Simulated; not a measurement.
Consider TiTe.

```xyz
8
Lattice="5.9970 0.0000 0.0000 0.0000 5.9982 0.0000 0.0000 0.0000 5.9971" Properties=species:S:1:pos:R:3 pbc="T T T"
Ti    0.0000    0.0000    0.0000
Ti    2.9985    2.9991    0.0000
Ti    2.9985    0.0000    2.9985
Ti    0.0000    2.9991    2.9985
Te    2.9985    0.0002    0.0001
Te    0.0000    2.9993    0.0001
Te    0.0000    0.0002    2.9986
Te    2.9985    2.9993    2.9986
```

Space group Fm-3m; built by placing these elements on a known structure type; Hubbard U of 4.5 eV on Ti d only.

All numbers below come from DFT, PAW plane waves, PBE+U, spin-orbit.

Question: What will maps of the valence pseudo-density and electron localisation function show?

Answer: Ti–Te (3.00 Å): ρ is about 0.23 e/Å³ halfway, with its minimum of 0.17 e/Å³ about 1.2 Å from Ti; the ELF peaks at about 0.75 in the valence shell of Te, 1.3 Å from its nucleus, and is about 0.60 at the midpoint.
Bader's partition of the density gives Ti +1.29 and Te −1.29 e.

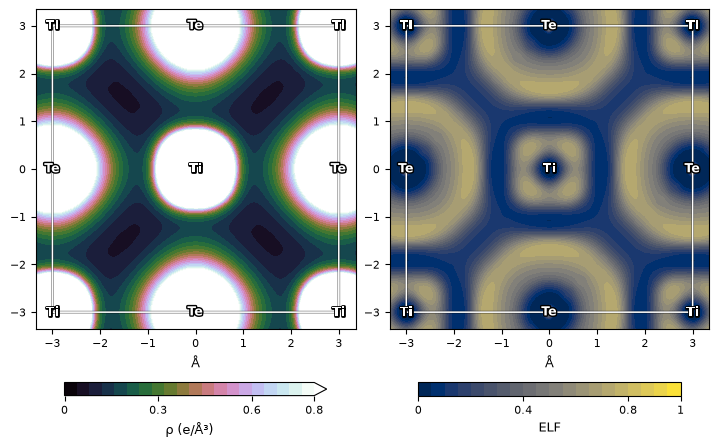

Computed valence pseudo-density and electron localisation function on the (100) plane of the conventional cell, in this order. 

The run behind this (2 atoms in its input) took 5.3 min on 2 threads of Arm Neoverse V1. Command: `dft run input.yaml --threads 2 --pin off --max-ram 3584MiB --backend cpu --events-out ev --progress --plain --runs-dir out`. The host was shared, so the time is rough. The program was a development build.
